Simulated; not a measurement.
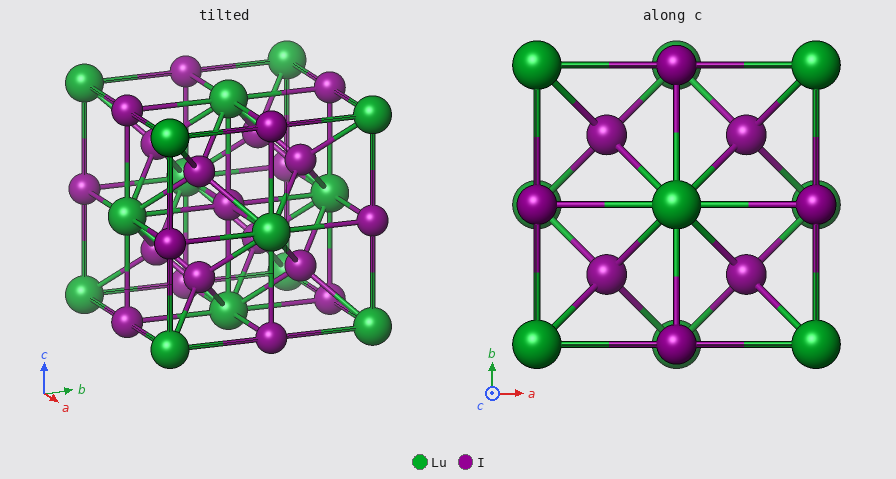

A ball-and-stick rendering, viewed slightly off an axis and along the c axis. The wireframe shows the conventional unit cell.

LuI3, D0₃ (BiF₃ or Fe₃Al type), space group Fm-3m (No. 225), a = 7.979 Å, b = 7.979 Å, c = 7.979 Å, α = 90.00°, β = 90.00°, γ = 90.00°. Its origin is a structure type filled with these elements by a generator (whether the compound takes this form wasn't checked). Earlier steps of the study, as a rule a relaxation of our own, may have changed the cell and positions, so they can lie some per cent off the listed ones. The program was used for an electronic-structure calculation on it.

This one geometry was computed with an electronic-structure code (DFT, plane waves, PAW) at six levels of theory: LDA, r2SCAN, HSE06, PBE, PBEsol and PBE with spin-orbit coupling.

Which level gives the highest pressure at this volume, and what does that say about its equilibrium volume?

Highest: r2SCAN (0.1 GPa), PBE (0.0 GPa) and PBE with spin-orbit coupling (0.1 GPa), which points to the largest equilibrium volume. Lowest, with the smallest volume: LDA (-3.9 GPa). Levels within 0.5 GPa of each other can't be told apart.

How does the band gap change with the level of theory?

LDA: a gap of 0.68 eV on the k-mesh; PBE with spin-orbit coupling: a gap of 0.69 eV on the k-mesh; PBEsol: a gap of 0.78 eV on the k-mesh; PBE: a gap of 0.84 eV, indirect; r2SCAN: a gap of 1.34 eV on the k-mesh; HSE06: a gap of 1.59 eV on the k-mesh.

Collect the results in a table.

| level | cutoff (eV) | k-mesh of the run's cell | gap (eV) | pressure (GPa) |
| --- | --- | --- | --- | --- |
| LDA | 420 | 8×8×8 | 0.68 | -3.9 |
| r2SCAN | 500 | 8×8×8 | 1.34 | 0.1 |
| HSE06 | 420 | 4×4×4 | 1.59 | -0.8 |
| PBE | 420 | 8×8×8 | 0.84 | 0.0 |
| PBEsol | 420 | 8×8×8 | 0.78 | -2.6 |
| PBE with spin-orbit coupling | 420 | 8×8×8 | 0.69 | 0.1 |

Gaps are taken on the k-mesh, the band path or extra points of each run.

Wall-clock times with 4 atoms in the input: LDA single point, 7.4 s; PBEsol single point, 8.6 s; r2SCAN single point, 20 s; PBE single point, 38 s; HSE06 single point, 55 s; PBE single point with spin-orbit coupling, 1.7 min. They ran on 2 threads of Arm Neoverse V1. Launch command: `dft run input.yaml --threads 2 --pin off --max-ram 2662MiB --backend cpu --events-out ev --progress --plain --runs-dir out`. Each time covers all that its run computed. The hosts were shared with other jobs. The program was a development build.
